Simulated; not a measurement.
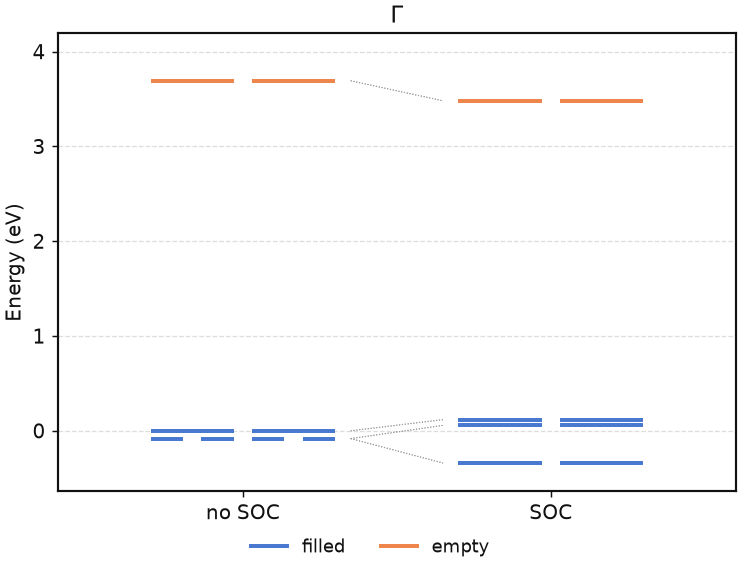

Levels at Γ, each bar one state with spin counted. Zero is the valence top without spin-orbit coupling, and the two sets are aligned on the mean of the six top valence states at Γ.

System: CdI2-type MgI₂, space group P-3m1, 3 atoms in the cell, relaxed with r2SCAN+rVV10; a = 4.157 Å, c = 6.873 Å (hexagonal axes). Run without spin-orbit coupling: PBE, built-in PAW set, 12×12×4 k mesh, 420 eV cutoff, Fermi-Dirac smearing of 0.02 eV. Run with it: PBE, built-in PAW set, 12×12×4 k mesh, 420 eV cutoff, fixed occupations. Neither carries moments.

What happens to the direct gaps?

Answer. The vertical gap goes from 3.69 to 3.36 eV at Γ.

And the smallest gap over all k points computed?

Answer. It narrows from 3.51 eV (valence top at Γ, conduction bottom at (0.5, 0, 0.35) in reduced coordinates) to 3.16 eV (valence top at Γ, conduction bottom at a point off the named ones).

LDA, GGA and most meta-GGA functionals understate gaps.

Cost: of two timed runs behind this (inputs of 3 atoms), the shorter needed 18 s of wall time and the longer 64 s, on 2 threads of Arm Neoverse V1 (where recorded). Among them: PBE single point, 18 s. Some hosts were shared with other jobs. The program was a development build.
